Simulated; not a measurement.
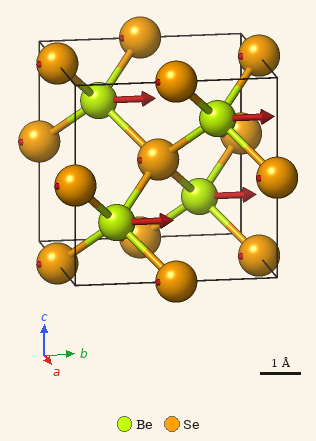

The lowest optical mode of a crystal of BeSe (a generated structure), space group F-43m (No. 216), at the zone centre. Displacements are drawn as red arrows; their common scale and sign are arbitrary. The picture is a ball-and-stick view of the conventional cell (4 times the calculation's cell), seen slightly off an axis. Lengths and directions refer to the drawn axes.

These are results of DFT PBE, scalar-relativistic, plane waves, PAW, not measurements. (plane-wave cutoff 420 eV; k-point mesh 8 × 8 × 8; occupations fixed; no spin polarisation)

Frequencies are those without the non-analytic (LO–TO) term.

Q: Is the structure stable against all modes at this point?

A: Yes: this softest mode has a real frequency, and so have all others here. That speaks for this wave vector alone: the rest of the zone isn't judged here. This is the T₂ mode (triply degenerate; one member of the set is drawn) at 492 cm⁻¹, the only optical level, infrared- and Raman-active by symmetry. The Be sublattice moves against the Se sublattice, along b; the kinetic energy is shared as Be 90 %, Se 10 %. Its infrared intensity is 21 (D/Å)²/amu for the set. The value is the transverse one; the longitudinal partner lies at 560 cm⁻¹.

The PBE phonon run behind this took 1.8 min (wall time) on one thread of AMD EPYC 9R45 (Zen 5), with a peak memory of 0.9 GiB. Launch command: `dft run input.yaml --threads 1 --pin off --max-ram 2560MiB --backend cpu --events-out ev --progress --plain --runs-dir out`. The host was shared with other jobs. The program was a development build.
